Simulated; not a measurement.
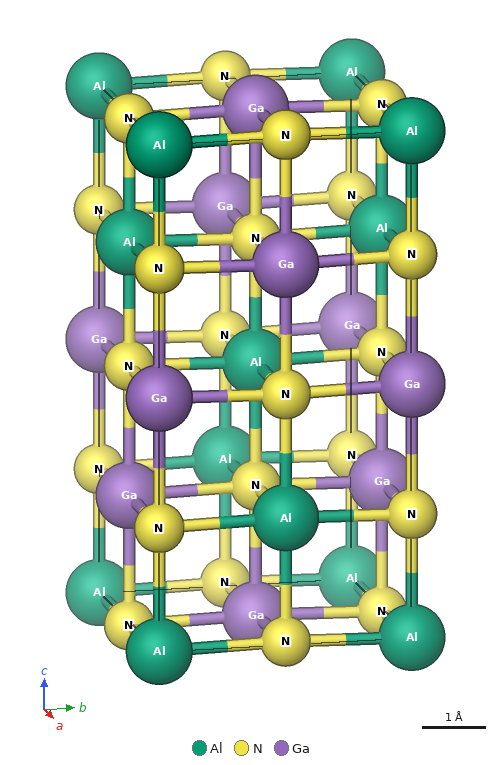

Ball-and-stick representation of a periodic structure, projected slightly off an axis. The edges of the conventional unit cell are marked.

AlGaN2, space group I4_1/amd (No. 141), a = 4.129 Å, b = 4.129 Å, c = 8.281 Å, α = 90.00°, β = 90.00°, γ = 90.00°. The structure was taken from a structure type filled with these elements by a generator (whether the compound takes this form wasn't checked). Earlier steps of the study, as a rule a relaxation of our own, may have changed the cell and positions, so they can lie some per cent off the listed ones. It was run through an electronic-structure code as a DFT input.

This one geometry was computed with an electronic-structure code (DFT, plane waves, PAW) at five levels of theory: PBE with spin-orbit coupling, PBE, HSE06, PBE0 and r2SCAN. It was relaxed beforehand with r2SCAN.

Which level gives the highest pressure at this volume, and what does that say about its equilibrium volume?

Highest: PBE with spin-orbit coupling (7.4 GPa) and PBE (7.4 GPa), which points to the largest equilibrium volume. Lowest, with the smallest volume: HSE06 (-1.5 GPa) and PBE0 (-1.6 GPa). Levels within 0.5 GPa of each other can't be told apart.

How does the band gap change with the level of theory?

PBE with spin-orbit coupling: a gap of 2.13 eV, indirect; PBE: a gap of 2.14 eV, indirect; r2SCAN: a gap of 2.73 eV, indirect; HSE06: a gap of 3.47 eV, indirect; PBE0: a gap of 4.18 eV, indirect.

Collect the results in a table.

| level | cutoff (eV) | k-mesh of the run's cell | gap (eV) | pressure (GPa) |
| --- | --- | --- | --- | --- |
| PBE with spin-orbit coupling | 420 | 8×8×8 | 2.13 | 7.4 |
| PBE | 420 | 8×8×8 | 2.14 | 7.4 |
| HSE06 | 420 | 6×6×6 | 3.47 | -1.5 |
| PBE0 | 420 | 6×6×6 | 4.18 | -1.6 |
| r2SCAN | 500 | 8×8×8 | 2.73 | 0.0 |

Gaps are taken on the k-mesh, the band path or extra points of each run.

Time and hardware: 5 timed runs behind this (inputs of 8 atoms) needed 5 to 79 s of wall time each (median 8.3 s), on 2 threads of AMD EPYC 7R13 (Zen 3), plus one NVIDIA H100 GPU for 3 of the runs. Among them: PBE band structure, 5 s on 2 threads; r2SCAN single point, 8.3 s on 2 threads; HSE06 single point, 70 s on one NVIDIA H100 GPU, with 2 threads; PBE0 single point, 79 s on one NVIDIA H100 GPU, with 2 threads. Each time covers all that its run computed. The hosts were shared with other jobs. The program was a development build.
